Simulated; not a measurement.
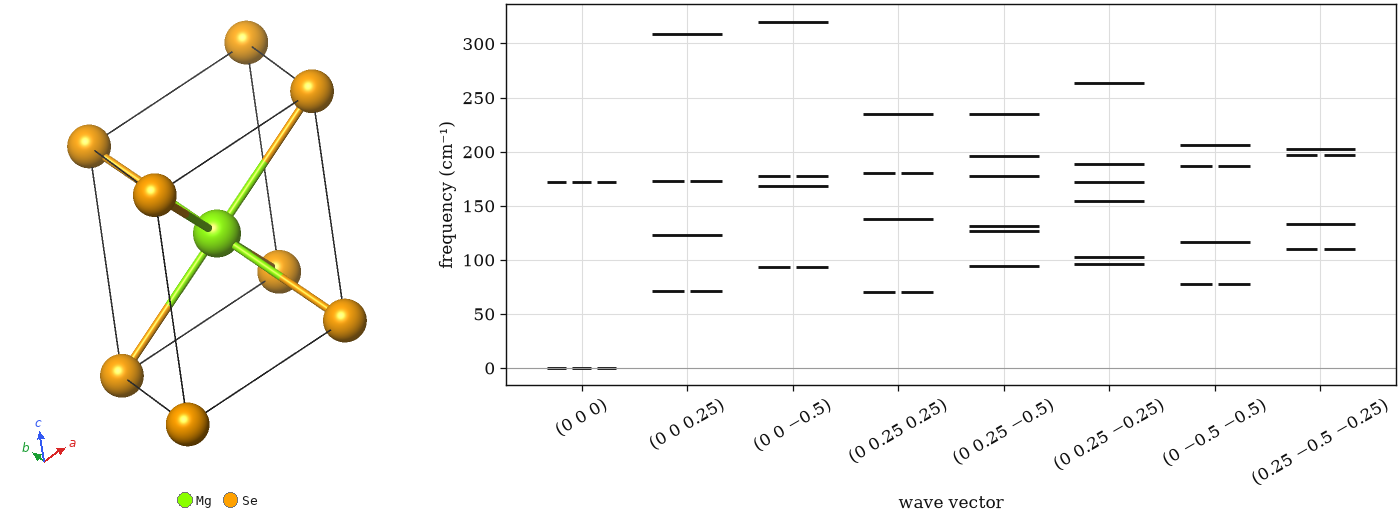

The figure shows the phonon frequencies at several wave vectors (in fractions of the reciprocal vectors of the given cell) for MgSe, space group Fm-3m (No. 225) (cell built by us, not taken from a database). Imaginary frequencies are drawn as negative. The cell is drawn beside the plot.

Structure:
```xyz
2
Lattice="0.0000 2.7543 2.7543 2.7543 0.0000 2.7543 2.7543 2.7543 0.0000" Properties=species:S:1:pos:R:3 pbc="T T T"
Mg    2.7543    2.7543    2.7543
Se    0.0000    0.0000    0.0000
```

Calculation: harmonic phonon frequencies at the irreducible points of a q mesh with atoms at rest in the given cell, q in fractions of the reciprocal cell vectors, no long-range term at q = 0, imaginary frequencies are negative, the first points where there are many; plane waves with PAW datasets. Level: PBE, no spin polarisation.

- wave cutoff: 420 eV
- k mesh: 8×8×8
- occupations: fixed
- pressure: 0 GPa
- phonon method: linear response
- q mesh: 4×4×4

What do the frequencies say about stability?

No frequency is imaginary, so the structure is stable to these displacements at the wave vectors computed.

What is the highest frequency?

The highest mode among the wave vectors computed lies at 320.2 cm⁻¹, at (0 0 −0.5) (at the zone centre itself the field of polar modes is left out).

Caveats: response not fully shown to be converged on the k mesh.

The PBE phonon run behind this took 11 min (wall time) on one thread of Intel Xeon at 2.5 GHz (Skylake/Cascade Lake), with a peak memory of 1.1 GiB. Command: `dft run input.yaml --threads 1 --pin off --max-ram 2560MiB --backend cpu --events-out ev --progress --plain --runs-dir out`. The host was shared with other jobs. The program was a development build.
